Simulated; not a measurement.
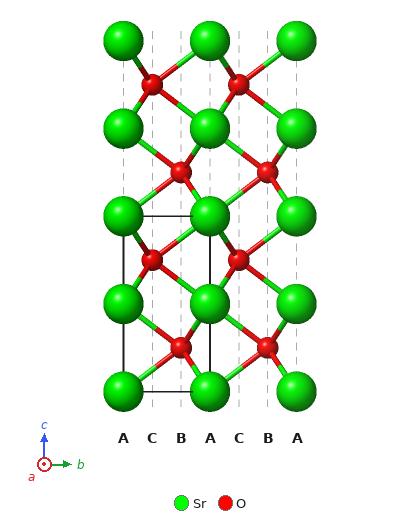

The picture looks along a close-packed row of the hexagonal mesh; c points upwards. The dashed lines mark the three columns A (0, 0), B (1/3, 2/3) and C (2/3, 1/3). The sequence starts with the first layer at or above the cell's origin.

The compound is SrO (space group P6_3/mmc, No. 194), taken as the end point of a relaxation with the program, DFT, LDA, plane waves, PAW; the starting structure was generated, so it need not be a known form of this composition.

### Give the sequence of layers in one repeat, with element and column.

Sr(A) – O(B) – Sr(A) – O(C) (four layers in 6.14 Å).

### How are the O layers alone stacked?

O layers alone: BC, the hexagonal close-packed type.

### Which positions between or in the O layers do the other atoms fill?

Sr: two octahedral sites (per hexagonal cell).

Heights of the layers:

| layer | atoms (column) | height (Å) | to next (Å) |
| --- | --- | --- | --- |
| 1 | Sr(A) | 0.00 | 1.53 |
| 2 | O(B) | 1.53 | 1.53 |
| 3 | Sr(A) | 3.07 | 1.53 |
| 4 | O(C) | 4.60 | 1.53 |

The LDA relaxation behind this (4 atoms in its input) took 38 s on 2 threads (processor not recorded). Launch command: `dft run input.yaml --threads 2 --pin off --max-ram 2211MiB --backend cpu --events-out ev --progress --plain --runs-dir out`. The program was a development build.
